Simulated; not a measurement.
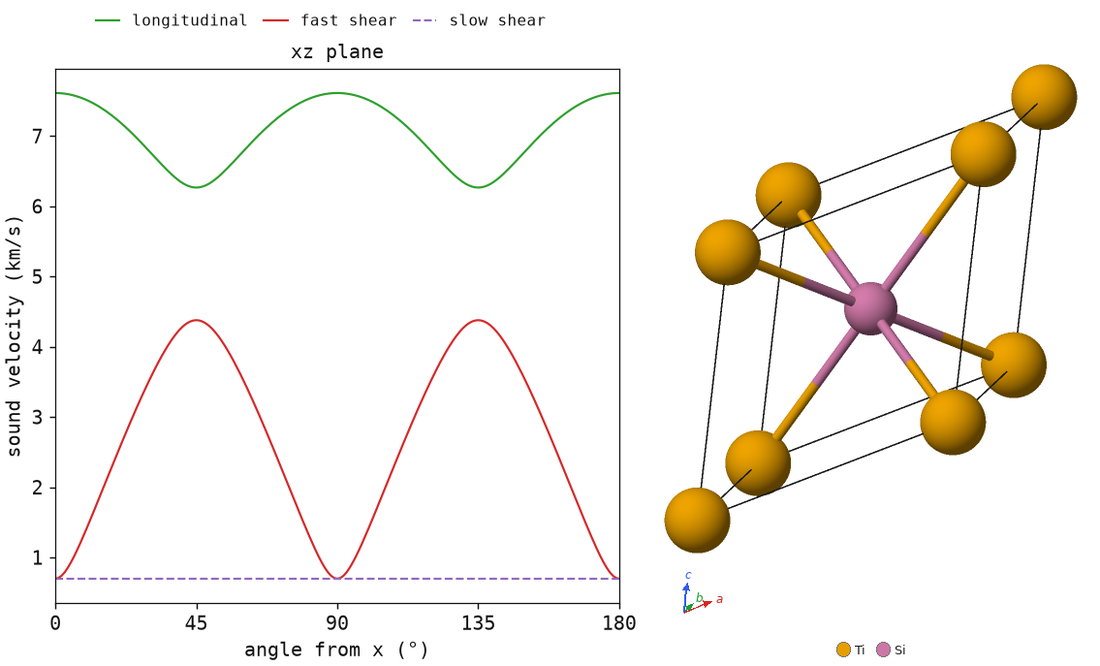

Method: elastic stress-strain coefficients at zero temperature from small strains of the given cell, Voigt order xx yy zz yz xz xy, Cartesian axes of the cell vectors; plane waves with PAW datasets, Γ-centred k mesh. Level: PBE0, no spin polarisation.

wave cutoff 420 eV; k mesh 10×10×10; occupations Fermi–Dirac; smearing width 0.15 eV; ions relaxed; strain amplitude 0.005.

Structure:
```yaml
crystal:
  lattice:
    - [0.00000, 2.52620, 2.52620]
    - [2.52620, 0.00000, 2.52620]
    - [2.52620, 2.52620, 0.00000]
  atoms:
    - { symbol: Ti, position: [0.00000, 0.00000, 0.00000] }
    - { symbol: Si, position: [0.50000, 0.50000, 0.50000] }
```

**Figure.** Sound velocities against the direction of travel in the xz plane, from the elastic constants and the density for TiSi, space group Fm-3m (No. 225) (cell built by us, not taken from a database). The cell is drawn beside the plot.

Along x the longitudinal wave runs at 7.61 km/s and the transverse ones at 0.70 and 0.70 km/s, the same along y and z; along x + y they run at 6.27, 4.38 and 0.70 km/s (density 3.91 g/cm³). Over all directions E runs from 5.7 to 187.8 GPa, a ratio of 33, a strong anisotropy; the crystal is close to a mechanical instability, so the softest values aren't well resolved. E is 187.8 GPa along x, y and z alike, and 5.7 GPa along the body diagonal x + y + z. The Hill averages are K = 126.7 GPa and G = 17.1 GPa, Poisson's ratio 0.43; K/G = 7.41.

Note: bands overlap; elastic constants loosely converged; metal sensitive to the k mesh.

Run time: the PBE0 elastic-constant run behind this (2 atoms in its input) needed 4.9 min (wall time) on 4 threads of Intel Xeon 6975P-C (Granite Rapids), with a peak memory of 4.4 GiB. Command: `dft run input.yaml --threads 4 --pin off --max-ram 12288MiB --backend cpu --events-out ev --progress --plain --runs-dir out`. The host was shared, and the program was a development build.
